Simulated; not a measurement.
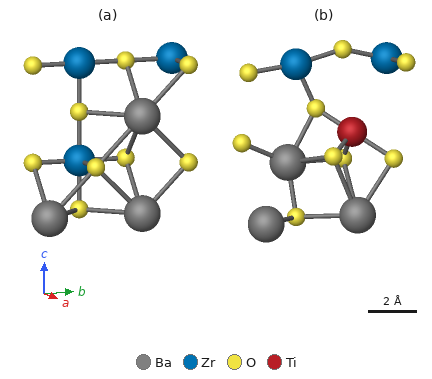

Left: perfect BaZrO$_{3}$. Right: the same region with a pair of point defects, after relaxing the atoms in a supercell of 40 sites. The picture is a ball-and-stick view of the atoms within 4.6 Å of one point, in a slice 3.4 Å thick across the line of sight, seen slightly off an axis.

Level of theory: DFT, PBEsol, PAW, plane waves. Settings: plane-wave cutoff 420 eV; k-point mesh 1 × 1 × 1; mesh shifted by (0.25, 0.25, 0.25); no spin polarisation. Fermi-Dirac smearing of 0.01 eV. The axes drawn are those of the host's conventional cell.

Question: What kind of defect was made?

Answer: A barium atom is replaced by titanium and a zirconium atom is replaced by barium, the two sites 3.6 Å apart.

The charge state of the cell is 0.

Question: How does the lattice respond?

Answer: In the host the Ba atom has 12 O at 2.96 Å; the Ti atom ends with 5 O at 1.85 to 2.10 Å. In the host the Zr atom has 6 O at 2.09 Å; the Ba atom ends with 6 O at 2.33 to 2.59 Å. Of the host's atoms, an oxygen atom moves furthest from its site, by 1.04 Å. The Ti atom itself moves 1.25 Å from where it was put. The Ba atom itself moves 0.34 Å from where it was put.

Limits of the set-up: the periodic images lie only 8.4 Å apart, so the values are limited by the cell's size.

The PBEsol relaxation behind this (40 atoms in its input) needed 37 s (wall time) on 8 threads of Intel Xeon 6975P-C. Launch command: `dft run in.yaml --threads 8 --pin off --max-ram 13300MiB --runs-dir r --events-out ev --progress --plain`. The machine was shared, so the time is rough. The program was a development build.
